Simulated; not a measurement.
## Run report: TiO₂, band-structure calculation

TiO₂ (6 atoms in the cell), computed with DFT, r2SCAN+rVV10, plane waves, PAW, no spin polarisation.

The structure was built on a prototype by a generator. The geometry comes from this level: r2scan-rvv10. Figures and captions count atoms from 1; the log counts them from 0 in places.

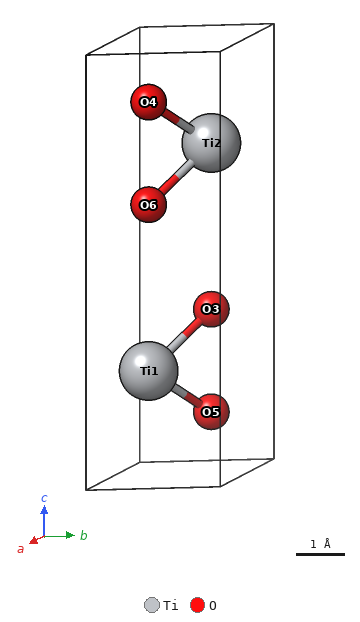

Fig. 1: The input geometry (ball-and-stick view of the cell of the calculation, seen slightly off an axis; atoms are numbered from 1 in the order of the input). Near neighbours in the crystal (not all of them lie inside the picture): Ti has 6 O at 1.99 Å and 6 Ti at 2.86 Å; O has 3 Ti at 1.99 Å.

Results in brief

- outcome: converged
- space group (tolerance 0.01 Å): P6₃/mmc (194)
- electrons treated: 48
- free energy: −7286.0997 eV
- Fermi energy: 8.388 eV
- band gap: 0.86 eV
- pressure: 0.02 GPa
- largest force (length of the vector): 0.002 eV/Å
- hardware: 2 threads of Arm Neoverse V1, 24 GiB of memory available, shared host
- wall time: 16 s (CPU time 31 s)
- peak memory: 0.63 GiB

The input
```yaml
crystal:
  lattice:
    - [2.8626364569, -3.6e-09, 0.0]
    - [-1.4313182253, 2.4791158953, 0.0]
    - [0.0, 0.0, 9.4621267359]
  atoms:
    - { symbol: Ti, position: [0.6666666667, 0.3333333333, 0.2500417641] }
    - { symbol: Ti, position: [0.3333333333, 0.6666666667, 0.7499582359] }
    - { symbol: O, position: [0.3333333333, 0.6666666667, 0.3678573726] }
    - { symbol: O, position: [0.6666666667, 0.3333333333, 0.867774274] }
    - { symbol: O, position: [0.3333333333, 0.6666666667, 0.132225726] }
    - { symbol: O, position: [0.6666666667, 0.3333333333, 0.6321426274] }
kpoints:
  mp_grid: { grid: [12, 12, 4] }
  band_path:
    path:
      - [0.0, 0.0, 0.0]
      - [0.5, 0.0, 0.0]
      - [0.3333333333, 0.3333333333, 0.0]
      - [0.0, 0.0, 0.5]
      - [0.5, 0.0, 0.5]
      - [0.3333333333, 0.3333333333, 0.5]
    npoints: 1
hamiltonian:
  xc: r2scan
  dispersion: rvv10
scf:
  occupations: { method: fermi_dirac, width: 0.03 }
  n_extra_bands: 5
output:
  forces: true
  stress: true
  eigenvalues: true
  write_density: true
  write_potential: true
  elf: true
  volumetric_format: npy
```

Launch command:
```bash
dft run input.yaml --threads 2 --pin off --max-ram 2211MiB --backend cpu --events-out ev --progress --plain --runs-dir out
```

Log
```
scf.n_extra_bands = 5 over 24 filled bands (N_el = 48.0): the run solves 29 bands
Engine: dft, aarch64-unknown-linux-gnu
Pseudopotentials: kind: paw
Pseudopotential: Ti, paw, valence charge 12, recommended cutoff 500 eV (meta_gga), Ti.paw
Pseudopotential: O, paw, valence charge 6, recommended cutoff 500 eV (meta_gga), O.paw
Functional definition: r2SCAN+rVV10
  parameter k0 = 0.174
  parameter k1 = 0.065
  parameter a1 = 4.9479
  exchange = r2scan_x(k0 = k0, k1 = k1, a1 = a1)
  correlation = r2scan_c + rvv10(11.95, 0.0093)
Crystal: 6 atoms, lattice volume = 67.151 Å³
Basis set: ecut = 500 eV, 1679 PW (Γ), exchange–correlation on 96×96×320 points (64 copies of the dense FFT grid, shifted against one another)
Bands: 29, of which v1, the nominal top of the filled ones, is band 24 counted from 1 (23 counted from 0)
Symmetry: 12 space group operations
Space group: P-3m1 (ITA 164), of the structure as read, at distance tolerance 4.1e-5 Å
k-points: 69 of 576
Non-local potential: Ti, projectors of the file, l = 0: 3, l = 1: 2, l = 2: 3, l = 3: 1
Non-local potential: O, projectors of the file, l = 0: 2, l = 1: 2, l = 2: 1
PAW form: soft (Blöchl's): semilocal exchange-correlation on the pseudo side does not see the compensation charge
rVV10 density: all electrons in the spheres
PAW frozen core: Ti, regenerated for the run's functional (the file was generated under x = pbe(κ = 0.804, μ = 0.2195149727645171), c = pbe(β = 0.06672455060314922))
PAW frozen core: O, regenerated for the run's functional (the file was generated under x = pbe(κ = 0.804, μ = 0.2195149727645171), c = pbe(β = 0.06672455060314922))
PAW one-centre angular grid: Ti, 590 points (default); XC on 160 Gauss nodes
PAW one-centre angular grid: O, 302 points (default); XC on 160 Gauss nodes
Initial density: superposition of atomic densities (neutral atoms: chi_scale 0, normalization atom), corrected by the library's trained network
Initial wavefunctions: pseudopotential atomic-orbital guess
Functional: x = r2scan, c = r2scan + rvv10(b = 11.95, C = 0.0093); τ floored in thin density (d = 2e-4 eV/Å³)
SCF iter   1: F=—  HF=-7286.113930 eV  |F-HF|=—  |Δ(HF+E_count)|=         —  Δρ=3.63e-2  dr2=1.22e0  dr2_τ=4.08e-1  ethr=1.77e-3  ⟨swp⟩=6.0  Hψ=8724  notcnv=0
preconditioner: auto → none  [insulator: Δε(μ)=1.449 eV  Ē_g=10.418 eV  σ=0.030 eV  W_gap=1.00  n_scr=12 (ndim 8)  ℏωp=25.6 eV  f_vac=0.093  D(μ)=0.00/eV (n_scr^D=0)  ε∞_Penn≈7.1]
SCF iter   2: F=—  HF=-7286.738072 eV  |F-HF|=—  |Δ(HF+E_count)|=   6.24e-1  Δρ=7.82e-2  dr2=4.98e0  dr2_τ=3.75e-1  ethr=1.77e-3  ⟨swp⟩=3.0  Hψ=4652  notcnv=0  defer=57  recentre
preconditioner: auto → LDOS  [insulator: Δε(μ)=0.115 eV  Ē_g=9.160 eV  σ=0.030 eV  W_gap=0.51  n_scr=12 (ndim 8)  ℏωp=25.6 eV  f_vac=0.086  D(μ)=1.87/eV (n_scr^D=6)  ε∞_Penn≈8.8  β→1.0]
SCF iter   3: F=—  HF=-7286.125765 eV  |F-HF|=—  |Δ(HF+E_count)|=   6.12e-1  Δρ=1.48e-2  dr2=1.88e-1  dr2_τ=3.22e-3  ethr=1.77e-3  ⟨swp⟩=4.1  Hψ=4795  notcnv=0  defer=57
SCF iter   4: F=—  HF=-7286.100433 eV  |F-HF|=—  |Δ(HF+E_count)|=   2.53e-2  Δρ=2.88e-3  dr2=7.44e-3  dr2_τ=4.08e-4  ethr=3.93e-4  ⟨swp⟩=2.5  Hψ=2916  notcnv=0  defer=36
SCF iter   5: F=—  HF=-7286.099764 eV  |F-HF|=—  |Δ(HF+E_count)|=   6.69e-4  Δρ=1.01e-3  dr2=8.63e-4  dr2_τ=2.79e-5  ethr=1.55e-5  ⟨swp⟩=2.0  Hψ=2791  notcnv=0  defer=36
SCF iter   6: F=—  HF=-7286.099660 eV  |F-HF|=—  |Δ(HF+E_count)|=   1.04e-4  Δρ=9.13e-5  dr2=5.39e-6  dr2_τ=8.15e-7  ethr=1.80e-6  ⟨swp⟩=2.0  Hψ=2741  notcnv=0  defer=36
SCF iter   7: F=—  HF=-7286.099664 eV  |F-HF|=—  |Δ(HF+E_count)|=   3.90e-6  Δρ=1.31e-4  dr2=2.55e-5  dr2_τ=1.04e-6  ethr=1.12e-8  ⟨swp⟩=2.7  Hψ=3844  notcnv=0  defer=36
SCF iter   8: F=—  HF=-7286.099661 eV  |F-HF|=—  |Δ(HF+E_count)|=   2.47e-6  Δρ=4.81e-5  dr2=2.28e-6  dr2_τ=8.89e-8  ethr=1.12e-8  ⟨swp⟩=2.0  Hψ=2752  notcnv=0  defer=36
SCF iter   9: F=-7286.099661 eV  HF=-7286.099661 eV  |F-HF|=2.97e-9  |Δ(HF+E_count)|=   3.33e-7  Δρ=3.01e-6  dr2=7.17e-9  dr2_τ=6.44e-10  ethr=2.08e-10  ⟨swp⟩=11.6  Hψ=15366  notcnv=0
SCF 1 converged in 9 iterations: F = -7286.099661 eV  dr2 = 7.17e-9
  greatest PAW one-centre occupation: 1.000 electrons in one spin orbital (limit 2), on the Ti atom at site 1 (counted from 0), in its partial waves of l = 1
```

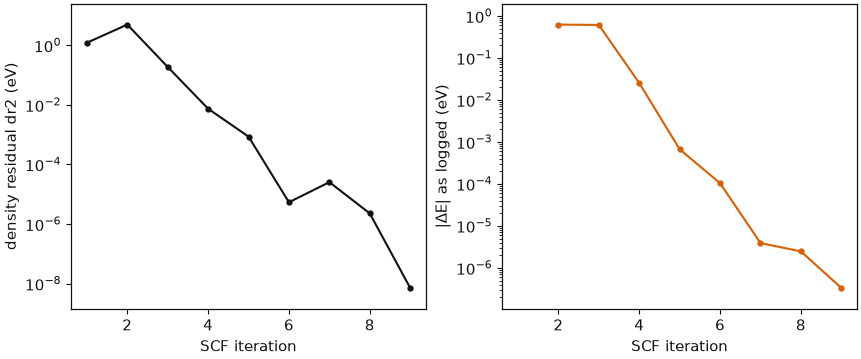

Fig. 2: Convergence of the self-consistent field: density residual dr2 and size of the energy change against the SCF iteration. The residual falls unevenly and jumps up by a factor of two or more 2 times on the way down.

```
NSCF: frozen V_eff on 6 k-points
SCF converged after 9 iterations
Free energy (F): -7286.099661 eV
Harris-Foulkes:  -7286.099661 eV  (|F-HF|=2.97e-9)
Internal energy: -7286.099661 eV  (E = F + TS)
E sigma→0 (E₀):  -7286.099661 eV
Entropy (-TS):   -0.000000 eV (-0.000 meV/atom)
Fermi energy:    8.387767 eV
--- Per-component energies (eV) ---
  E_band       = -500.085741
  E_kinetic    = 1250.687188
  E_local      = -3765.804684  (includes V_loc(G=0)·N_el)
  E_nonlocal   = 195.375717
  E_hartree    = 1482.457621
  E_xc         = -479.526639
  E_vxc        = -691.828003  (∫ρ·V_xc dr)
  E_paw        = -2747.985157  (= ΣΔE_a)
  E_vpaw       = -499.595793  (= ΣTr[D̂ρ^β])
  E_aug_tail   = 0.003109  (compensation charges beyond the density's cutoff)
  E_vtau       = 46.163200  (kinetic-family band-sum trace: ∫τ·v_τ [+ j·A + Jᵃ·Aᵃ] dr)
  E_ewald      = -3220.672137
  E_core_change = -0.634678  (= ΣΔE_core)
  E_smearing   = -0.000000  (= −TS)
  E_closure    = -0.000000  (closes the sum)
  Σ components = -7286.099661   (vs F -7286.099661, Δ=0.00e0)
--- Forces (eV/Å), atoms counted from 1 ---
  atom   1  Ti     0.00000000     0.00000000    -0.00020477
  atom   2  Ti     0.00000000    -0.00000000     0.00020477
  atom   3  O      0.00000000     0.00000000     0.00151214
  atom   4  O     -0.00000000    -0.00000000     0.00202919
  atom   5  O      0.00000000     0.00000000    -0.00202919
  atom   6  O     -0.00000000    -0.00000000    -0.00151214
  max |Σ_I F_I| component: 1.85e-16 eV/Å
--- Stress (GPa, compression-positive) ---
        0.020542       0.000000      -0.000000
        0.000000       0.020542       0.000000
       -0.000000       0.000000       0.029835
  P = ⅓ Tr σ = 0.0236 GPa (0.236 kbar)
--- Band table (eV; the first three rows and the last of 69) ---
  k-point 0: bands = ["-51.6332", "-51.6332", "-26.7795", "-26.7769", "-26.5413", "-26.5413", "-26.5413", "-26.5413", "-11.8949", "-11.6912", "-10.0200", "-9.7152", "2.1026", "3.2394", "4.2191", "4.2191", "4.2548", "4.2548", "5.5901", "5.5901", "5.6681", "5.6681", "6.2108", "7.9953", "10.8002", "11.0204", "11.9214", "11.9214", "11.9405"]
  k-point 1: bands = ["-51.6332", "-51.6332", "-26.7792", "-26.7773", "-26.5413", "-26.5413", "-26.5413", "-26.5413", "-11.8685", "-11.7251", "-9.9717", "-9.7569", "2.2319", "3.0152", "4.2241", "4.2241", "4.2494", "4.2494", "5.6017", "5.6017", "5.6568", "5.6568", "6.5131", "7.7485", "10.8522", "11.0021", "11.9237", "11.9237", "11.9374"]
  k-point 2: bands = ["-51.6332", "-51.6332", "-26.7782", "-26.7782", "-26.5413", "-26.5413", "-26.5413", "-26.5413", "-11.8006", "-11.8002", "-9.8612", "-9.8607", "2.5807", "2.5820", "4.2365", "4.2365", "4.2366", "4.2366", "5.6294", "5.6294", "5.6295", "5.6295", "7.1536", "7.1550", "10.9430", "10.9431", "11.9301", "11.9301", "11.9302"]
  k-point 68: bands = ["-51.5065", "-51.5065", "-27.1763", "-27.1763", "-26.9686", "-26.9686", "-26.5443", "-26.5443", "-10.5223", "-10.5223", "-10.0490", "-10.0490", "2.5993", "2.5998", "4.0074", "4.0074", "4.0281", "4.0281", "4.0580", "4.0585", "5.5847", "5.5847", "6.8650", "6.8650", "8.9783", "8.9783", "10.7250", "10.7250", "12.6775"]
```

File bands.tsv
```
# k_distance	band_0	band_1	band_2	band_3	band_4	band_5	band_6	band_7	band_8	band_9	band_10	band_11	band_12	band_13	band_14	band_15	band_16	band_17	band_18	band_19	band_20	band_21	band_22	band_23	band_24	band_25	band_26	band_27	band_28
# fermi_ev = 8.387767
# lock_threshold_ev = 1e-6
# [0, 0, 0] at k_distance = 0.000000
# [0.5, 0, 0] at k_distance = 1.267223
# [0.3333333333, 0.3333333333, 0] at k_distance = 1.998855
# [0, 0, 0.5] at k_distance = 3.499313
# [0.5, 0, 0.5] at k_distance = 4.766536
# [0.3333333333, 0.3333333333, 0.5] at k_distance = 5.498167
# levels_relative_to = fermi_ev
# free_energy_ev = -7286.099661
# largest_residual_norms_ev = 4.809e-4 5.048e-4 1.129e-3 1.047e-3 9.847e-5 1.006e-4 1.047e-4 9.586e-4 7.930e-4 8.785e-4 4.280e-4 4.803e-4 8.269e-4 1.028e-3 3.906e-4 5.466e-4 8.119e-4 8.347e-4 7.706e-4 8.334e-4 4.745e-4 6.187e-4 3.206e-4 4.375e-4 1.546e-3 7.548e-4 1.124e-3 1.138e-3 3.180e-3
0.000000	-60.021005	-60.020969	-35.167310	-35.164651	-34.929074	-34.929074	-34.929018	-34.929018	-20.282703	-20.078981	-18.407765	-18.102954	-6.285120	-5.148335	-4.168637	-4.168637	-4.132930	-4.132930	-2.797632	-2.797632	-2.719673	-2.719673	-2.176924	-0.392448	2.412455	2.632596	3.533647	3.533647	3.552752
1.267223	-59.908453	-59.908442	-35.709953	-35.709900	-35.083812	-35.083725	-34.958408	-34.957721	-19.089187	-19.021366	-18.472700	-18.400933	-6.074144	-5.660737	-4.735908	-4.630549	-4.591355	-4.146092	-4.015105	-3.968619	-2.849344	-2.684836	-1.303394	-1.300309	0.836684	1.138305	3.238122	3.241410	3.258871
1.998855	-59.894304	-59.894304	-35.564113	-35.564113	-35.356495	-35.356344	-34.932062	-34.932062	-18.910118	-18.910118	-18.436693	-18.436693	-5.893937	-5.658354	-4.621787	-4.621787	-4.496148	-4.186532	-4.010996	-4.010996	-2.962065	-2.962065	-1.469062	-1.469062	0.578765	0.602961	2.333933	2.333933	4.288388
3.499313	-60.020987	-60.020987	-35.166009	-35.166002	-34.929049	-34.929049	-34.929049	-34.929049	-20.188378	-20.187985	-18.248973	-18.248451	-5.807021	-5.805721	-4.151270	-4.151270	-4.151187	-4.151187	-2.758405	-2.758405	-2.758237	-2.758237	-1.234191	-1.232760	2.555249	2.555312	3.542351	3.542351	3.542389
4.766536	-59.908448	-59.908448	-35.709929	-35.709929	-35.083775	-35.083775	-34.958066	-34.958064	-19.057278	-19.057134	-18.434960	-18.434838	-5.889896	-5.889202	-4.750048	-4.749513	-4.192298	-4.191704	-4.084709	-4.084432	-2.763338	-2.763027	-1.309310	-1.309189	0.999678	1.000095	3.238845	3.238850	3.272316
5.498167	-59.894304	-59.894304	-35.564109	-35.564109	-35.356413	-35.356413	-34.932042	-34.932042	-18.910049	-18.910049	-18.436734	-18.436734	-5.788435	-5.788001	-4.380355	-4.380355	-4.359703	-4.359703	-4.329782	-4.329291	-2.803081	-2.803081	-1.522799	-1.522799	0.590508	0.590548	2.337211	2.337211	4.289720
```

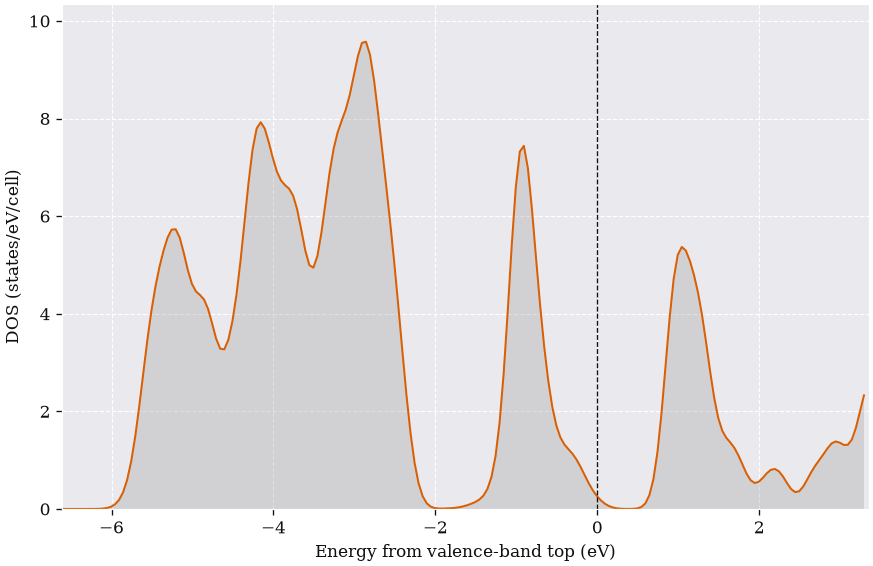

Fig. 3: Density of states (the curve is built from the levels of the k mesh with Gaussians 0.3 eV wide, which also blur the band edges), with energies from the valence-band top. There is a gap of 0.86 eV on the k-point mesh. Small ripples come from the finite k-point mesh.

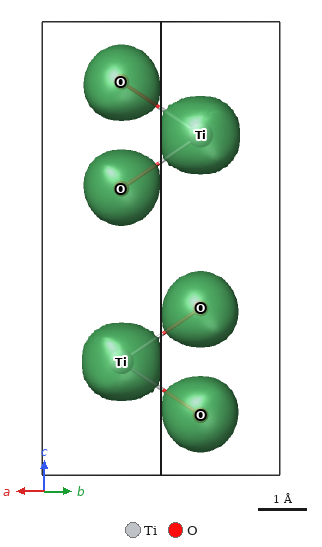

Fig. 4: Isosurface of the valence electron density at 0.8 e/Å³ (green), seen along [110]. Sticks mark near contacts. The outline is the cell set on symmetry axes. At this value the density breaks into separate islands; it holds about 75 % of the electrons treated as valence (semicore included). It is pinched off along the Ti–O (1.99 Å) and Ti–Ti (2.86 Å) contacts. On the grid the lowest density along these lines, outside the cores, is 0.68 e/Å³ (Ti–O, 1.99 Å) and 0.21 e/Å³ (Ti–Ti, 2.86 Å). In a PAW calculation such maps are meaningful between the atoms, not at the nuclei.

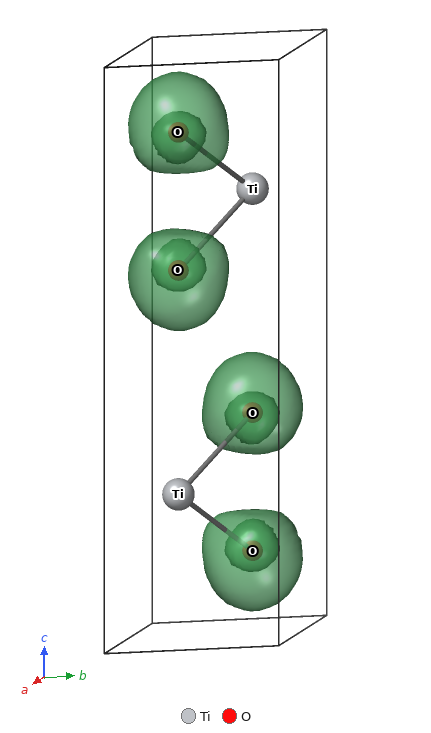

Fig. 5: Isosurface of the ELF at 0.75 (green), seen slightly off an axis. Core shells and regions of very low density are left out. Sticks mark near contacts. The outline is the cell set on symmetry axes. Values along some short contacts: Ti–O (1.99 Å): the ELF is about 0.25 at the midpoint. Ti–Ti (2.86 Å): the ELF is about 0.10 at the midpoint.
